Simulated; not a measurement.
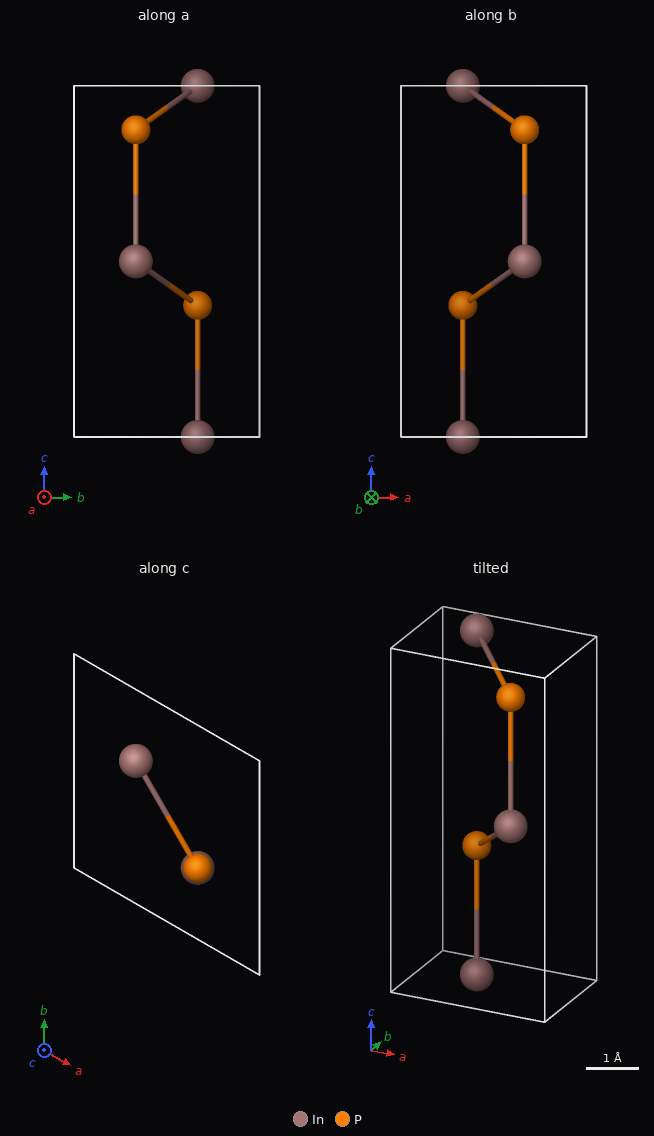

Ball-and-stick model, viewed along the a axis, along the b axis, along the c axis and slightly off an axis. Atoms at the boundary of the conventional unit cell (the box) are drawn once for each face, edge or corner they touch.

Lattice parameters: a = 4.150 Å, b = 4.150 Å, c = 6.805 Å, α = 90.00°, β = 90.00°, γ = 120.00°. Put a along x and b in the xy plane.

### Reconstruct the structure as a POSCAR file.

```
In P
1.0
     4.150    0.000    0.000
    -2.075    3.594    0.000
     0.000    0.000    6.805
In P
2 2
Direct
  0.3333 0.6667 0.0002
  0.6667 0.3333 0.5002
  0.3333 0.6667 0.3748
  0.6667 0.3333 0.8748
```

The model was built from a structure type filled with these elements by a generator (whether the compound takes this form wasn't checked). The picture shows the end point of a geometry optimisation with the program, DFT, PBEsol, plane waves, PAW.

Cost: the PBEsol relaxation behind this (4 atoms in its input) took 5.9 s (wall time) on 2 threads of AMD EPYC 7R13 (Zen 3), with a peak memory of 0.57 GiB. The host was shared, so the time is rough. The program was a development build.
